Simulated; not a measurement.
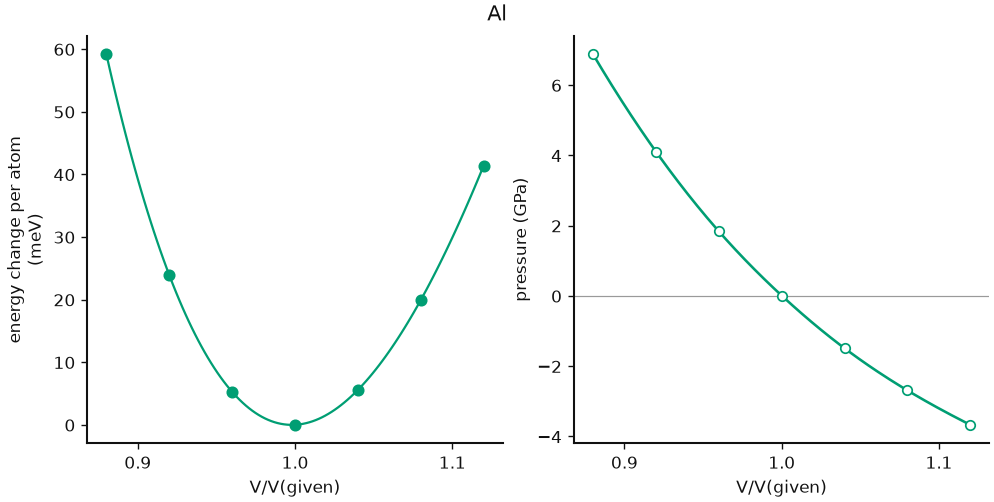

The figure shows the energy change per atom and pressure against V/V(given) for Al, space group Fd-3m (No. 227).

Cell as given: a = 4.207 Å, b = 4.207 Å, c = 4.207 Å, α = 60.00°, β = 60.00°, γ = 60.00°; 2 atoms.

Method: plane-wave DFT, scalar-relativistic PAW made under PBE with cores redone for the functional, no dispersion; the given relaxed cell is scaled uniformly, energy at zero smearing counts from the unscaled cell, pressure at the given Fermi-Dirac smearing is positive in compression. Level: LDA, no spin polarisation.

```tsv
setting	value
wave cutoff	420 eV
smearing width	0.1 eV
k mesh	10×10×10
```

V(given) is 26.32 Å³/atom.

Give the values behind the plot as a table.

```csv
V/V(given),energy change per atom (meV),pressure (GPa)
0.88,59.18,6.88
0.92,23.95,4.11
0.96,5.26,1.84
1.00,0.00,0.01
1.04,5.60,-1.49
1.08,19.96,-2.69
1.12,41.41,-3.67
```

Time and hardware: 7 timed runs behind this (inputs of 2 atoms) took 0.51 to 0.7 s of wall time each (median 0.55 s), on 2 threads (processor not recorded). The program was a development build.
